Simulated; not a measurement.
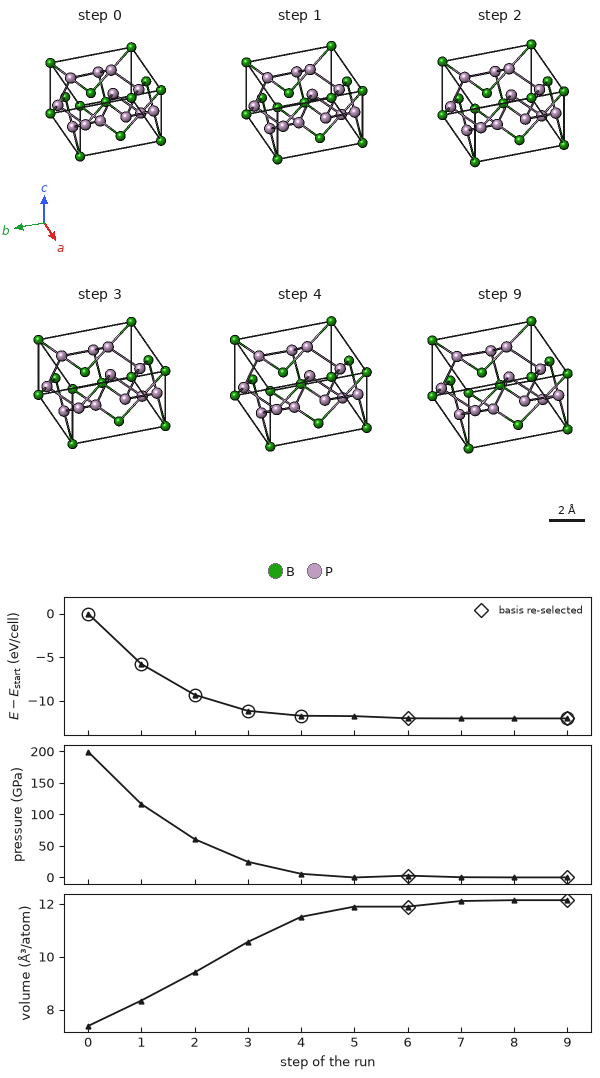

Frames of a relaxation of solid BP₂ (a generated structure, set up in I4_1/amd) (coarse preliminary run), marked on the history of the run. A ball-and-stick model of the conventional cell (2 times the calculation's cell), seen from a free direction. Lengths and directions refer to the drawn axes.

Method: DFT PBE, scalar-relativistic, plane waves, PAW.

Input
```yaml
crystal:
  lattice:
    - [-2.51885952, 2.51885952, 1.74416032]
    - [2.51885952, -2.51885952, 1.74416032]
    - [2.51885952, 2.51885952, -1.74416032]
  atoms:
    - { symbol: B, position: [0.0, 0.0, 0.0] }
    - { symbol: B, position: [0.75, 0.25, 0.5] }
    - { symbol: P, position: [0.375, 0.625, 0.75] }
    - { symbol: P, position: [0.375, 0.125, 0.75] }
    - { symbol: P, position: [0.375, 0.625, 0.25] }
    - { symbol: P, position: [0.875, 0.625, 0.25] }
basis:
  ecutwfc: 420
kpoints:
  mp_grid: { grid: [6, 6, 6] }
hamiltonian:
  xc: pbe
scf:
  occupations: { method: gaussian, width: 0.1 }
  lower_state_search: "off"
output:
  forces: true
  stress: true
  eigenvalues: true
relax:
  adjacent_minimum: "off"
  f_tol: 0.04
  max_steps: 70
  cell: { stress_tol: 0.4 }
```

Run as
```bash
dft run input.yaml --threads 1 --pin off --max-ram 2560MiB --backend cpu --events-out ev --progress --plain --runs-dir out
```

Q: What happens along the run?

A: No atom moves by more than 0.005 Å relative to the cell. Cell: a = b 5.038 → 6.163 Å (+22.3 %), c 3.488 → 3.836 Å (+10.0 %). Volume +64.6 %. Near-neighbour distances that change, for instance: P3–P6 2.519 → 3.082 Å, P3–P4 1.983 → 2.381 Å, B1–P3 2.518 → 2.850 Å, B1–P3 (another image) 1.816 → 2.108 Å. Among the angles between lasting bonds that change: P3–B2–P6 87.8° → 93.9°, B1–P5–P3 82.9° → 78.6°, B1–P5–P3 97.1° → 101.4°. The space group stays I4_1/amd (No. 141). The energy falls by 12.016 eV per cell of the calculation in 7 accepted moves (9 points after the start). All forces vanish by symmetry, so only the cell relaxes. Pressure: 199.77 GPa at the start and 0.01 GPa at the end. At 2 points the geometry stayed and the basis and grid were re-selected for the new cell (energy shift of 0.247 eV per cell of the calculation at most each time). Energy changes below include the shifts from bases selected anew. From step 0 to 1: volume +13.1 %, energy −5.776 eV per cell of the calculation. From step 1 to 2: volume +12.8 %, energy −3.527 eV per cell of the calculation. From step 2 to 3: volume +12.3 %, energy −1.839 eV per cell of the calculation. From step 3 to 4: volume +9.0 %, energy −0.567 eV per cell of the calculation. From step 4 to 9: volume +5.5 %, energy −0.306 eV per cell of the calculation.

Cost: the PBE cell relaxation behind this (6 atoms in its input) took 18 s (wall time) on one thread of Arm Neoverse V2, with a peak memory of 0.34 GiB. The host was shared with other jobs. The program was a development build.
